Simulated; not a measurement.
**Si$_{5}$C: a changed input and its effect**

System: Si$_{5}$C (P4/mmm, 6 atoms in the cell).
Method of the first run: DFT PBE, scalar-relativistic, plane waves, PAW, spin-polarised.

The structure was made by a generator, so it may or may not be a known phase. Text and figures count atoms from 1; the logs count them from 0 in places.

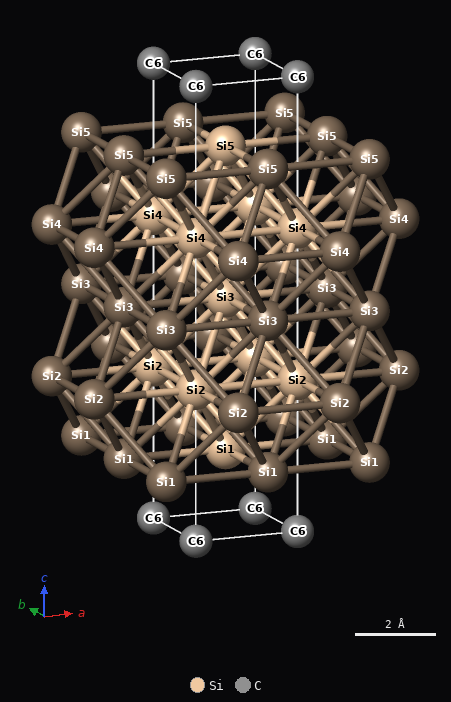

The structure as given in the input (ball-and-stick view of the cell of the calculation, seen slightly off an axis; neighbours outside the cell are drawn fainter; atoms are numbered from 1 in the order of the input). An atom can appear more than once, as a periodic image.

## Input file, the first run
```yaml
crystal:
  lattice:
    - [2.7558119, 0.0, 0.0]
    - [0.0, 2.7558119, 0.0]
    - [0.0, 0.0, 11.69191969]
  atoms:
    - { symbol: Si, position: [0.5, 0.5, 0.16666667] }
    - { symbol: Si, position: [0.0, 0.0, 0.33333333] }
    - { symbol: Si, position: [0.5, 0.5, 0.5] }
    - { symbol: Si, position: [0.0, 0.0, 0.66666667] }
    - { symbol: Si, position: [0.5, 0.5, 0.83333333] }
    - { symbol: C, position: [0.0, 0.0, 0.0], spin: 1.0 }
basis:
  ecutwfc: 420
kpoints:
  mp_grid: { grid: [6, 6, 2] }
hamiltonian:
  xc: pbe
scf:
  occupations: { method: gaussian, width: 0.1 }
  lower_state_search: "off"
output:
  forces: true
  stress: true
  eigenvalues: true
  populations: true
magnetization:
  spin_polarized: true
```

Command:
```bash
dft run input.yaml --threads 1 --pin off --max-ram 2560MiB --backend cpu --events-out ev --progress --plain --runs-dir out
```

Hardware: 1 thread of Intel Xeon @ 2.50GHz (Skylake/Cascade Lake), 189 GiB of memory available, shared host.

## Output, shortened to warnings, some set-up lines, iterations and results (the first run)
```
WARN: the starting moments were not kept: the SCF closed with an absolute magnetisation of 1.7e-5 μB, where they sum to 1 μB in size (1 site). That is at most 0.1 of that sum. Measured as dr2_m measures the in/out step, that magnetisation stands 1.1e-11 eV from none, at or under the dr2_threshold of 1.0e-7 eV: it is no larger than a step whose dr2_m would equal this threshold. The system may hold …
Basis set: ecut = 420 eV, 1779 PW (Γ), exchange–correlation on 40×40×160 points (8 copies of the dense FFT grid, shifted against one another)
Symmetry: 16 space group operations
k-points: 20 of 72
Initial density: superposition of atomic densities (chi_scale 0.1, normalization cell, long waves 38 % of neutral atoms (reshape's long-wave potential 1.38 eV rms, cloud 1.87 Å wide))
[...]
SCF iter   1: F=—  HF=-3424.338186 eV  |F-HF|=—  |Δ(HF+E_count)|=         —  Δρ=4.20e-2 (↑4.20e-2 ↓2.02e-2)  dr2=4.76e1  dr2_m=1.54e-1  M=0.320 μB ∫|m|=0.376 μB  β_m=0.30  …
SCF iter   2: F=—  HF=-3422.822119 eV  |F-HF|=—  |Δ(HF+E_count)|=    1.52e0  Δρ=2.06e-2 (↑2.06e-2 ↓1.22e-2)  dr2=1.45e1  dr2_m=5.13e-2  M=0.460 μB ∫|m|=0.472 μB  β_m=0.30  …
SCF iter   3: F=—  HF=-3422.589623 eV  |F-HF|=—  |Δ(HF+E_count)|=   2.32e-1  Δρ=2.17e-2 (↑1.47e-2 ↓2.17e-2)  dr2=1.11e1  dr2_m=1.68e-2  M=0.395 μB ∫|m|=0.484 μB  β_m=0.30  …
SCF iter   4: F=—  HF=-3422.231197 eV  |F-HF|=—  |Δ(HF+E_count)|=   3.58e-1  Δρ=1.39e-2 (↑1.39e-2 ↓4.63e-3)  dr2=1.93e0  dr2_m=3.15e-2  M=0.273 μB ∫|m|=0.337 μB  β_m=0.30  …
SCF iter   5: F=—  HF=-3422.422422 eV  |F-HF|=—  |Δ(HF+E_count)|=   1.91e-1  Δρ=1.97e-2 (↑1.31e-2 ↓1.97e-2)  dr2=4.26e0  dr2_m=1.20e-2  M=0.242 μB ∫|m|=0.345 μB  β_m=0.30  …
[... 15 lines ...]
SCF iter  21: F=—  HF=-3422.191567 eV  |F-HF|=—  |Δ(HF+E_count)|=   1.01e-7  Δρ=7.56e-6 (↑7.56e-6 ↓6.47e-6)  dr2=2.84e-6  dr2_m=1.14e-9  M=-0.000 μB ∫|m|=0.000 μB  β_m=0.45  …
SCF iter  22: F=-3422.191567 eV  HF=-3422.191567 eV  |F-HF|=6.50e-10  |Δ(HF+E_count)|=   1.01e-7  Δρ=9.83e-7 (↑9.83e-7 ↓9.63e-7)  dr2=1.12e-9  dr2_m=7.09e-10  M=-0.000 μB …
SCF iter  23: F=-3422.191567 eV  HF=-3422.191567 eV  |F-HF|=4.09e-12  |Δ(HF+E_count)|=   2.52e-9  Δρ=2.66e-7 (↑2.66e-7 ↓2.57e-7)  dr2=1.27e-10  dr2_m=5.18e-11  M=-0.000 μB …
SCF iter  24: F=-3422.191567 eV  HF=-3422.191567 eV  |F-HF|=3.73e-10  |Δ(HF+E_count)|=  2.24e-10  Δρ=1.85e-7 (↑1.33e-7 ↓1.85e-7)  dr2=4.18e-10  dr2_m=8.56e-12  M=-0.000 μB …
SCF 1 converged in 24 iterations: F = -3422.191567 eV  dr2 = 4.18e-10
SCF converged after 24 iterations
Magnetization: -0.0000 μB (12.0000 up, 12.0000 down)
Absolute magnetization: 0.0000 μB (∫|ρ↑−ρ↓|, with the PAW one-centre terms)
Spin contamination: 0.0000 ħ² per cell (⟨S²⟩ above its minimum at these occupations)
Per-site moments (μB) at R_I (Å): [(-2.516686774318403e-6, 1.1367723858693188), (-1.3673191882983129e-6, 1.1367723858693188), (-1.4886095566687168e-6, 1.13677240875), (-1.3673191883134278e-6, 1.136772385869319), (-2.51668677430988e-6, 1.136772385869319), (-3.6527268842329714e-7, 1.13677240875)]
Free energy (F): -3422.191567 eV
Harris-Foulkes:  -3422.191567 eV  (|F-HF|=3.73e-10)
Internal energy: -3422.166338 eV  (E = F + TS)
E sigma→0 (E₀):  -3422.178953 eV
Entropy (-TS):   -0.025229 eV (-4.205 meV/atom)
Fermi energy:    9.032433 eV
--- Per-component energies (eV) ---
  E_band       = 86.725664
  E_kinetic    = 271.062756
  E_local      = -75.695029  (includes V_loc(G=0)·N_el)
  E_nonlocal   = 154.186656
  E_hartree    = 19.695133
  E_xc         = -321.298917
  E_vxc        = -289.514338  (∫ρ·V_xc dr)
  E_paw        = -2656.996790  (= ΣΔE_a)
  E_vpaw       = -12.704644  (= ΣTr[D̂ρ^β])
  E_aug_tail   = 0.000040  (compensation charges beyond the density's cutoff)
  E_ewald      = -813.120188
  E_smearing   = -0.025229  (= −TS)
  E_closure    = -0.000000  (closes the sum)
  Σ components = -3422.191567   (vs F -3422.191567, Δ=0.00e0)
--- Forces (eV/Å), atoms counted from 1 ---
  atom   1  Si     0.00000000     0.00000000    -1.23908049
  atom   2  Si    -0.00000000     0.00000000    -0.07652676
  atom   3  Si     0.00000000    -0.00000000     0.00000000
  atom   4  Si     0.00000000     0.00000000     0.07652676
  atom   5  Si    -0.00000000     0.00000000     1.23908049
  atom   6  C     -0.00000000     0.00000000     0.00000000
  max |Σ_I F_I| component: 8.95e-30 eV/Å
--- Stress (GPa, compression-positive) ---
       -6.458878       0.000000       0.000000
        0.000000      -6.458878       0.000000
        0.000000       0.000000     -13.591469
  P = ⅓ Tr σ = -8.8364 GPa (-88.364 kbar)
--- Löwdin populations: 6 sites ---
  site symbol       q [e]    m [muB]
     0     Si      3.7087    -0.0000
     1     Si      3.8959    -0.0000
     2     Si      3.8986    -0.0000
     3     Si      3.8959    -0.0000
     4     Si      3.7087    -0.0000
     5      C      4.3811    -0.0000
  spilling = 0.021293 (of n_electrons = 24.000000)
```

For the second run the input was changed thus:
```diff
-    - [2.7558119, 0.0, 0.0]
-    - [0.0, 2.7558119, 0.0]
-    - [0.0, 0.0, 11.69191969]
+    - [2.7148010627, 0.0, 0.0]
+    - [0.0, 2.7148010627, 0.0]
+    - [0.0, 0.0, 10.4158395724]
-    - { symbol: Si, position: [0.5, 0.5, 0.16666667] }
-    - { symbol: Si, position: [0.0, 0.0, 0.33333333] }
+    - { symbol: Si, position: [0.5, 0.5, 0.1144019066] }
+    - { symbol: Si, position: [0.0, 0.0, 0.3162549157] }
-    - { symbol: Si, position: [0.0, 0.0, 0.66666667] }
-    - { symbol: Si, position: [0.5, 0.5, 0.83333333] }
+    - { symbol: Si, position: [0.0, 0.0, 0.6837450843] }
+    - { symbol: Si, position: [0.5, 0.5, 0.8855980934] }
```

What does this change do to the results?

With the same functional and potentials, the second run lies 382.8 meV per atom lower. The pressure goes from −8.84 to −0.06 GPa. The largest force goes from 1.239 to 0.002 eV/Å. The volume per atom goes from 14.80 to 12.79 Å³. The SCF takes 21 iterations against 24. The plane waves at Γ go from 1779 to 1535.

## Output, shortened to warnings, some set-up lines, iterations and results (the second run)
```
WARN: the starting moments were not kept: the SCF closed with an absolute magnetisation of 1.5e-5 μB, where they sum to 1 μB in size (1 site). That is at most 0.1 of that sum. Measured as dr2_m measures the in/out step, that magnetisation stands 6.1e-11 eV from none, at or under the dr2_threshold of 1.0e-7 eV: it is no larger than a step whose dr2_m would equal this threshold. The system may hold …
Basis set: ecut = 420 eV, 1535 PW (Γ), exchange–correlation on 40×40×144 points (8 copies of the dense FFT grid, shifted against one another)
Symmetry: 16 space group operations
k-points: 20 of 72
Initial density: superposition of atomic densities (chi_scale 0.1, normalization cell, long waves 5 % of neutral atoms (reshape's long-wave potential 1.05 eV rms, cloud 1.87 Å wide))
[...]
SCF iter   1: F=—  HF=-3425.411831 eV  |F-HF|=—  |Δ(HF+E_count)|=         —  Δρ=2.26e-2 (↑2.22e-2 ↓2.26e-2)  dr2=1.27e1  dr2_m=1.04e-1  M=0.378 μB ∫|m|=0.431 μB  β_m=0.30  …
SCF iter   2: F=—  HF=-3424.936003 eV  |F-HF|=—  |Δ(HF+E_count)|=   4.76e-1  Δρ=1.83e-2 (↑1.74e-2 ↓1.83e-2)  dr2=6.91e0  dr2_m=8.51e-2  M=0.281 μB ∫|m|=0.326 μB  β_m=0.30  …
SCF iter   3: F=—  HF=-3424.437762 eV  |F-HF|=—  |Δ(HF+E_count)|=   4.98e-1  Δρ=1.13e-2 (↑1.13e-2 ↓9.17e-3)  dr2=7.96e-2  dr2_m=6.71e-2  M=0.132 μB ∫|m|=0.261 μB  β_m=0.30  …
SCF iter   4: F=—  HF=-3424.451025 eV  |F-HF|=—  |Δ(HF+E_count)|=   1.33e-2  Δρ=8.17e-3 (↑6.64e-3 ↓8.17e-3)  dr2=2.63e-2  dr2_m=3.59e-2  M=0.136 μB ∫|m|=0.238 μB  β_m=0.30  …
SCF iter   5: F=—  HF=-3424.467826 eV  |F-HF|=—  |Δ(HF+E_count)|=   1.68e-2  Δρ=7.59e-3 (↑7.59e-3 ↓5.61e-3)  dr2=9.59e-2  dr2_m=2.93e-2  M=0.079 μB ∫|m|=0.187 μB  β_m=0.30  …
[... 12 lines ...]
SCF iter  18: F=—  HF=-3424.488651 eV  |F-HF|=—  |Δ(HF+E_count)|=   2.11e-7  Δρ=6.32e-6 (↑6.32e-6 ↓5.56e-6)  dr2=2.92e-7  dr2_m=2.13e-8  M=0.001 μB ∫|m|=0.001 μB  β_m=0.49  …
SCF iter  19: F=-3424.488651 eV  HF=-3424.488651 eV  |F-HF|=5.61e-9  |Δ(HF+E_count)|=   6.13e-8  Δρ=4.74e-6 (↑2.57e-6 ↓4.74e-6)  dr2=1.63e-8  dr2_m=8.60e-9  M=0.001 μB …
SCF iter  20: F=-3424.488651 eV  HF=-3424.488651 eV  |F-HF|=6.61e-10  |Δ(HF+E_count)|=   4.87e-8  Δρ=5.94e-7 (↑5.69e-7 ↓5.94e-7)  dr2=1.02e-9  dr2_m=2.03e-10  M=0.000 μB …
SCF iter  21: F=-3424.488651 eV  HF=-3424.488651 eV  |F-HF|=1.44e-10  |Δ(HF+E_count)|=  8.54e-10  Δρ=1.75e-7 (↑1.75e-7 ↓1.16e-7)  dr2=1.76e-10  dr2_m=1.18e-11  M=0.000 μB …
SCF 1 converged in 21 iterations: F = -3424.488651 eV  dr2 = 1.76e-10
SCF converged after 21 iterations
Magnetization: 0.0000 μB (12.0000 up, 12.0000 down)
Absolute magnetization: 0.0000 μB (∫|ρ↑−ρ↓|, with the PAW one-centre terms)
Spin contamination: 0.0000 ħ² per cell (⟨S²⟩ above its minimum at these occupations)
Per-site moments (μB) at R_I (Å): [(1.5445207628404013e-8, 0.9320093751521649), (2.7031340929007434e-7, 1.1181664444679809), (-2.712046752954585e-7, 1.1181664444679809), (2.7031340928938645e-7, 1.1181664444679809), (1.5445207632251313e-8, 0.9320093751521649), (7.999298123089912e-6, …
Free energy (F): -3424.488651 eV
Harris-Foulkes:  -3424.488651 eV  (|F-HF|=1.44e-10)
Internal energy: -3424.480373 eV  (E = F + TS)
E sigma→0 (E₀):  -3424.484512 eV
Entropy (-TS):   -0.008278 eV (-1.380 meV/atom)
Fermi energy:    11.133417 eV
--- Per-component energies (eV) ---
  E_band       = 121.453893
  E_kinetic    = 292.601236
  E_local      = -172.816129  (includes V_loc(G=0)·N_el)
  E_nonlocal   = 153.271226
  E_hartree    = 81.245660
  E_xc         = -328.609816
  E_vxc        = -299.418931  (∫ρ·V_xc dr)
  E_paw        = -2658.725754  (= ΣΔE_a)
  E_vpaw       = -14.675088  (= ΣTr[D̂ρ^β])
  E_aug_tail   = 0.000040  (compensation charges beyond the density's cutoff)
  E_ewald      = -791.446837
  E_smearing   = -0.008278  (= −TS)
  E_closure    = -0.000000  (closes the sum)
  Σ components = -3424.488651   (vs F -3424.488651, Δ=0.00e0)
--- Forces (eV/Å), atoms counted from 1 ---
  atom   1  Si     0.00000000     0.00000000    -0.00178381
  atom   2  Si     0.00000000     0.00000000    -0.00182465
  atom   3  Si     0.00000000     0.00000000     0.00000000
  atom   4  Si     0.00000000     0.00000000     0.00182465
  atom   5  Si     0.00000000     0.00000000     0.00178381
  atom   6  C     -0.00000000    -0.00000000     0.00000000
  max |Σ_I F_I| component: 2.17e-19 eV/Å
--- Stress (GPa, compression-positive) ---
       -0.076378       0.000000       0.000000
        0.000000      -0.076378       0.000000
        0.000000       0.000000      -0.039663
  P = ⅓ Tr σ = -0.0641 GPa (-0.641 kbar)
--- Löwdin populations: 6 sites ---
  site symbol       q [e]    m [muB]
     0     Si      3.5310    -0.0000
     1     Si      3.8977     0.0000
     2     Si      3.8873    -0.0000
     3     Si      3.8977     0.0000
     4     Si      3.5310    -0.0000
     5      C      4.6982     0.0000
  spilling = 0.023214 (of n_electrons = 24.000000)
```

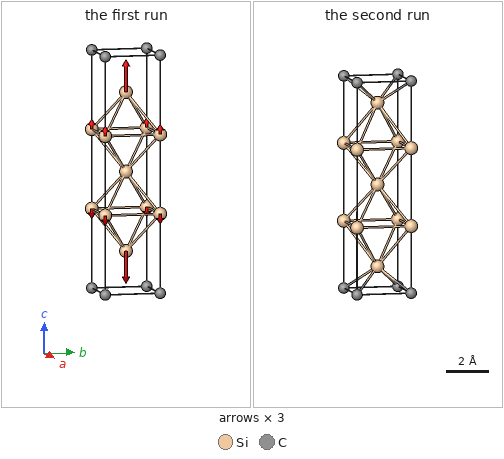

The two input geometries at one scale (ball-and-stick view of the cell of the calculation, seen slightly off an axis). The red arrows on the first give the shifts of the atoms relative to the cell, magnified 3 times. The largest moves relative to the cell, 0.54 Å, are those of Si atoms. C stays in place. Cell: a = b 2.756 → 2.715 Å (−1.5 %), c 11.692 → 10.416 Å (−10.9 %). Volume −13.5 %. Among the contacts that change: Si–Si 3.897 → 2.383 Å, C–Si 2.756 → 2.259 Å, Si–Si 2.756 → 2.847 Å, Si–Si 2.756 → 2.715 Å.

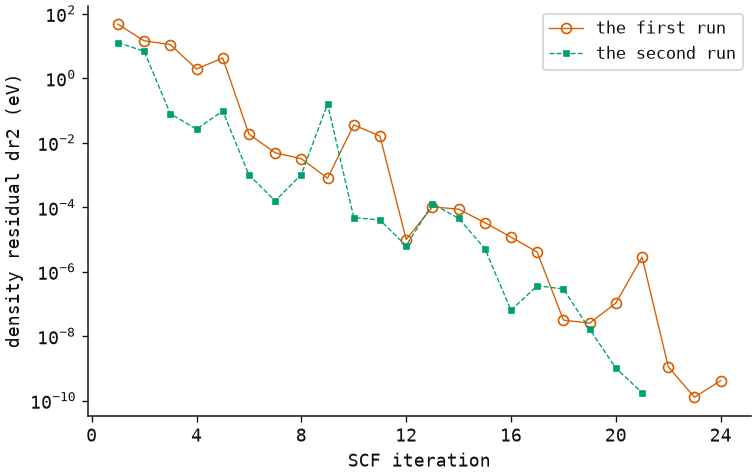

Convergence of the two runs: density residual dr2 against the SCF iteration. The first run takes 24 iterations in all, and the second run takes 21.

## The two runs side by side

```tsv
quantity	the first run	the second run
outcome	converged	converged
free energy per atom (eV)	−570.3653	−570.7481
energy per atom, smearing taken to zero (eV)	−570.3632	−570.7474
gap on the mesh (eV)	0.00	0.00
net moment of the cell (μB)	0.00	0.00
absolute moment of the cell (μB)	0.00	0.00
pressure (GPa)	−8.84	−0.06
volume per atom (Å³)	14.80	12.79
largest force (eV/Å)	1.239	0.002
SCF iterations	24	21
irreducible k-points	20	20
plane waves at Γ	1779	1535
wall time (shared host)	25 s	20 s
```

For both runs: Warnings: starting moments were lost or changed.
